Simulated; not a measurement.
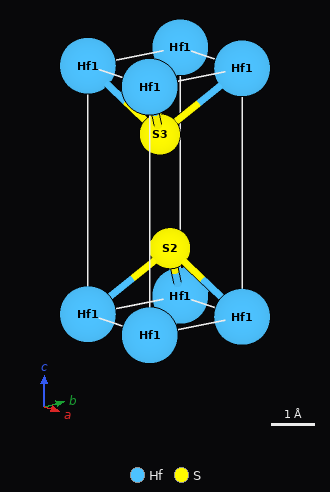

The structure (ball-and-stick view of the cell of the calculation, seen slightly off an axis; atoms are numbered from 1 in the order of the input). An atom can appear more than once, as a periodic image.

Single-point calculation, with input and output: HfS2

The run: single-point calculation of HfS2 (P-3m1, 3 atoms in the cell). Method and program: DFT, LDA, plane waves, PAW, no spin polarisation.

The structure was built on a prototype by a generator. Some settings of this run were made unusual or wrong on purpose. The geometry comes from this level: r2scan-rvv10. Figures and captions count atoms from 1; the log counts them from 0 in places.

Log
```
Engine: dft, aarch64-unknown-linux-gnu
Pseudopotentials: kind: paw
Pseudopotential: Hf, paw, valence charge 26, recommended cutoff 420 eV (normal), Hf.paw
Pseudopotential: S, paw, valence charge 6, recommended cutoff 420 eV (normal), S.paw
Functional definition: SPW92
  exchange = slater_x
  correlation = pw_c
Crystal: 3 atoms, lattice volume = 67.092 Å³
Basis set: ecut = 420 eV, 1315 PW (Γ)
Bands: 23, of which v1, the nominal top of the filled ones, is band 19 counted from 1 (18 counted from 0)
Symmetry: 12 space group operations
Space group: P-3m1 (ITA 164), of the structure as read, at distance tolerance 4.1e-5 Å
k-points: 1
Non-local potential: Hf, projectors of the file, l = 0: 3, l = 1: 2, l = 2: 2, l = 3: 3
Non-local potential: S, projectors of the file, l = 0: 2, l = 1: 2, l = 2: 2
PAW form: soft (Blöchl's): semilocal exchange-correlation on the pseudo side does not see the compensation charge
PAW frozen core: Hf, regenerated for the run's functional, and the local potential with it (the file was generated under x = pbe(κ = 0.804, μ = 0.2195149727645171), c = pbe(β = 0.06672455060314922))
PAW frozen core: S, regenerated for the run's functional, and the local potential with it (the file was generated under x = pbe(κ = 0.804, μ = 0.2195149727645171), c = pbe(β = 0.06672455060314922))
PAW one-centre angular grid: Hf, 590 points (default); XC on 64 Gauss nodes
PAW one-centre angular grid: S, 110 points (default); XC on 64 Gauss nodes
Initial density: superposition of atomic densities (neutral atoms: chi_scale 0, normalization atom), corrected by the library's trained network
Initial wavefunctions: pseudopotential atomic-orbital guess
Functional: x = slater, c = lda
SCF iter   1: F=—  HF=-17212.805970 eV  |F-HF|=—  |Δ(HF+E_count)|=         —  Δρ=4.50e-2  dr2=2.08e0  ethr=1.77e-3  ⟨swp⟩=4.0  Hψ=84  notcnv=0  defer=1
preconditioner: auto → Resta (q_TF=auto, 2.482 Å⁻¹)  ε∞=6.3  [insulator: Δε(μ)=1.607 eV  Ē_g=10.769 eV  n_scr=22 (ndim 8)  ℏωp=24.8 eV  f_vac=0.071  ε∞_Penn≈6.3]
SCF iter   2: F=—  HF=-17212.251171 eV  |F-HF|=—  |Δ(HF+E_count)|=   5.55e-1  Δρ=2.50e-2  dr2=6.62e-1  ethr=1.77e-3  ⟨swp⟩=2.0  Hψ=38  notcnv=0  defer=2
SCF iter   3: F=—  HF=-17212.054248 eV  |F-HF|=—  |Δ(HF+E_count)|=   1.97e-1  Δρ=5.00e-3  dr2=1.87e-2  ethr=1.74e-3  ⟨swp⟩=2.0  Hψ=33  notcnv=0  defer=1
SCF iter   4: F=—  HF=-17212.061267 eV  |F-HF|=—  |Δ(HF+E_count)|=   7.02e-3  Δρ=2.65e-3  dr2=6.74e-3  ethr=4.92e-5  ⟨swp⟩=2.0  Hψ=44  notcnv=0  defer=2
SCF iter   5: F=—  HF=-17212.055004 eV  |F-HF|=—  |Δ(HF+E_count)|=   6.26e-3  Δρ=8.32e-4  dr2=3.67e-4  ethr=1.77e-5  ⟨swp⟩=2.0  Hψ=44  notcnv=0  defer=2
SCF iter   6: F=—  HF=-17212.055254 eV  |F-HF|=—  |Δ(HF+E_count)|=   2.50e-4  Δρ=2.66e-4  dr2=6.33e-5  ethr=9.65e-7  ⟨swp⟩=2.0  Hψ=37  notcnv=0  defer=2
SCF iter   7: F=—  HF=-17212.055301 eV  |F-HF|=—  |Δ(HF+E_count)|=   4.65e-5  Δρ=7.07e-5  dr2=3.77e-6  ethr=1.67e-7  ⟨swp⟩=3.0  Hψ=42  notcnv=0
SCF iter   8: F=—  HF=-17212.055279 eV  |F-HF|=—  |Δ(HF+E_count)|=   2.19e-5  Δρ=1.62e-5  dr2=1.80e-7  ethr=9.91e-9  ⟨swp⟩=2.0  Hψ=42  notcnv=0
SCF iter   9: F=—  HF=-17212.055279 eV  |F-HF|=—  |Δ(HF+E_count)|=   8.25e-8  Δρ=2.91e-6  dr2=1.22e-8  ethr=4.74e-10  ⟨swp⟩=2.0  Hψ=38  notcnv=0
SCF iter  10: F=—  HF=-17212.055279 eV  |F-HF|=—  |Δ(HF+E_count)|=  4.07e-10  Δρ=1.01e-6  dr2=1.38e-9  ethr=3.20e-11  ⟨swp⟩=2.0  Hψ=37  notcnv=0
SCF iter  11: F=—  HF=-17212.055279 eV  |F-HF|=—  |Δ(HF+E_count)|=  8.73e-11  Δρ=4.41e-7  dr2=1.84e-10  ethr=3.64e-12  ⟨swp⟩=2.0  Hψ=34  notcnv=0
SCF iter  12: F=—  HF=-17212.055279 eV  |F-HF|=—  |Δ(HF+E_count)|=  5.82e-11  Δρ=1.14e-7  dr2=1.06e-11  ethr=1.00e-12  ⟨swp⟩=2.0  Hψ=29  notcnv=0
SCF iter  13: F=-17212.055279 eV  HF=-17212.055279 eV  |F-HF|=0.00e0  |Δ(HF+E_count)|=    0.00e0  Δρ=3.73e-8  dr2=1.48e-12  ethr=1.00e-12  ⟨swp⟩=5.0  Hψ=81  notcnv=0
SCF 1 converged in 13 iterations: F = -17212.055279 eV  dr2 = 1.48e-12
  greatest PAW one-centre occupation: 0.999 electrons in one spin orbital (limit 2), on the Hf atom at site 0 (counted from 0), in its partial waves of l = 3
```

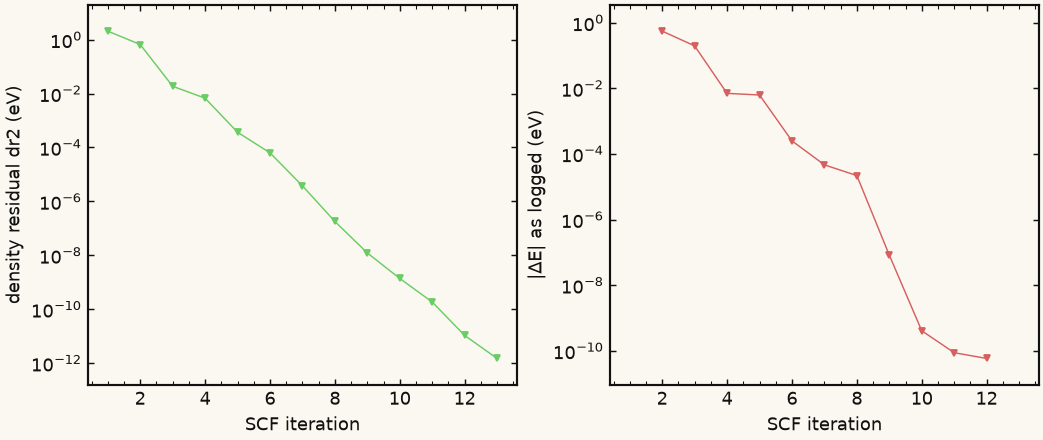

Convergence of the self-consistent field: density residual dr2 and size of the energy change against the SCF iteration. The residual falls at every step.

```
Optics k sum: 0 of 1 k-points
Optics k sum: 1 of 1 k-points
Optics k sum: 0 of 1 k-points
Optics k sum: 1 of 1 k-points
Optics k sum: 0 of 1 k-points
Optics k sum: 1 of 1 k-points
SCF converged after 13 iterations
Free energy (F): -17212.055279 eV
Harris-Foulkes:  -17212.055279 eV  (|F-HF|=0.00e0)
Internal energy: -17212.055279 eV  (E = F + TS)
E sigma→0 (E₀):  -17212.055279 eV
Fermi energy:    9.880177 eV
--- Per-component energies (eV) ---
  E_band       = -196.242820
  E_kinetic    = 656.298063
  E_local      = -8243.151415  (includes V_loc(G=0)·N_el)
  E_nonlocal   = -1176.673804
  E_hartree    = 3801.337652
  E_xc         = -493.134868
  E_vxc        = -446.105414  (∫ρ·V_xc dr)
  E_paw        = -7820.823483  (= ΣΔE_a)
  E_vpaw       = 1410.714541  (= ΣTr[D̂ρ^β])
  E_aug_tail   = 0.000001  (compensation charges beyond the density's cutoff)
  E_ewald      = -3938.671064
  E_core_change = 2.763638  (= ΣΔE_core)
  E_smearing   = -0.000000  (= −TS)
  E_closure    = -0.000000  (closes the sum)
  Σ components = -17212.055279   (vs F -17212.055279, Δ=0.00e0)
--- Band table (eV) ---
  k-point 0: bands = ["-53.1407", "-22.1869", "-21.4990", "-21.4990", "-3.4013", "-3.2501", "-3.1855", "-3.1855", "-3.1301", "-3.1301", "-3.0545", "-2.9853", "-1.5109", "4.5506", "6.7384", "6.7384", "9.5650", "9.5650", "9.8802", "10.8231", "10.8231", "11.1080", "14.5243"]
```

File optics_head.txt
```
# E[eV]	eps2_xx	eps2_yy	eps2_zz	eps2_xy	eps2_xz	eps2_yz	eps1_xx	eps1_yy	eps1_zz	eps1_xy	eps1_xz	eps1_yz	loss_summed_bands_xx	loss_summed_bands_yy	loss_summed_bands_zz
# format = dft-optics/6
# eps_inf(xx yy zz) = 14.711959 14.711959 8.365763
# eps_inf_bands = summed_by_request
# eps_inf_summed_bands(xx yy zz) = 14.711959 14.711959 8.365763
# k_sum = mesh_cells
# eps2_relative_error = 0.1116
# eps_inf_relative_error = 0.0940
# f_sum_n_eff(xx yy zz) = 10.566631 10.566631 8.945952 of n_electrons = 38.000000
# f_sum_n_eff_momentum_only(xx yy zz) = 10.032932 10.032932 8.452568
# loss_f_sum_n_eff(xx yy zz) = 11.135962 11.135962 9.324709
# perfect_screening_sum(xx yy zz) = 0.932028 0.932028 0.880465
# perfect_screening_sum_on_rows(xx yy zz) = 0.932011 0.932011 0.879932
# the maxima of the summed bands' own loss function (the loss_summed_bands columns) are measured between the rows too: peak_sampling_summed_bands says what part of their heights the rows count for, and missed_extrema_summed_bands lists those of which they count for under four fifths, the half width
# peak_sampling_summed_bands_xx(least_part_sampled least_sampled_at_ev n_extrema n_missed) = 9.812342e-1 12.138349095739601 5 0
# peak_sampling_summed_bands_yy(least_part_sampled least_sampled_at_ev n_extrema n_missed) = 9.812342e-1 12.138349095739603 5 0
# peak_sampling_summed_bands_zz(least_part_sampled least_sampled_at_ev n_extrema n_missed) = 9.088502e-1 11.238670998209013 7 0
# n_bands = 23
# the loss_summed_bands columns' heights are not shown to be converged in n_bands (the SCF's count)
# valid_up_to_ev = 3.150326
# loss_band_truncation_warned_of = loss_summed_bands_xx loss_summed_bands_yy loss_summed_bands_zz
# least_direct_gap_ev = 9.428778e-1 at k(fractional) = 0.000000 0.000000 0.000000, k_point = 0, channel = 0, bands = 18 19 (counted from 0)
# evaluated_top_ev = 73.100000
# all_electron_strengths = true
```

This output came from the following input.

Input file
```yaml
crystal:
  lattice:
    - [3.6302959531, 0.0, 0.0]
    - [-1.8151479765, 3.1439285187, 0.0]
    - [0.0, 0.0, 5.878358189]
  atoms:
    - { symbol: Hf, position: [0.0, 0.0, 0.0] }
    - { symbol: S, position: [0.3333333333, 0.6666666667, 0.2446279697] }
    - { symbol: S, position: [0.6666666667, 0.3333333333, 0.7553720303] }
kpoints:
  mp_grid: { grid: [1, 1, 1] }
hamiltonian:
  xc: lda
scf:
  occupations: { method: fixed }
output:
  optics:
    e_range: [0, 15]
    de: 0.05
    sigma: 0.15
    scissors: 0.3
    scheme: fermi_dirac
    bands: scf
```

Run as:
```bash
dft run input.yaml --threads 4 --pin off --max-ram 3686MiB --backend cpu --events-out ev --progress --plain --runs-dir out
```

What the run reported

| quantity | value |
| --- | --- |
| outcome | converged |
| space group (tolerance 0.01 Å) | P-3m1 (164) |
| electrons treated | 38 |
| free energy | −17212.0553 eV |
| Fermi energy | 9.880 eV |
| gap on the k-point mesh | 0.94 eV |
| hardware | 4 threads of Arm Neoverse V2, 24 GiB of memory available, shared host |
| wall time | 2.9 s (CPU time 8.6 s) |
| peak memory | 0.5 GiB |

Some settings of this run were drawn to be unusual or wrong. It converged; results that depend on the unusual settings are not reference values. So coarse a mesh can miss the band edges, so the true gap of this method can be much smaller, or zero.
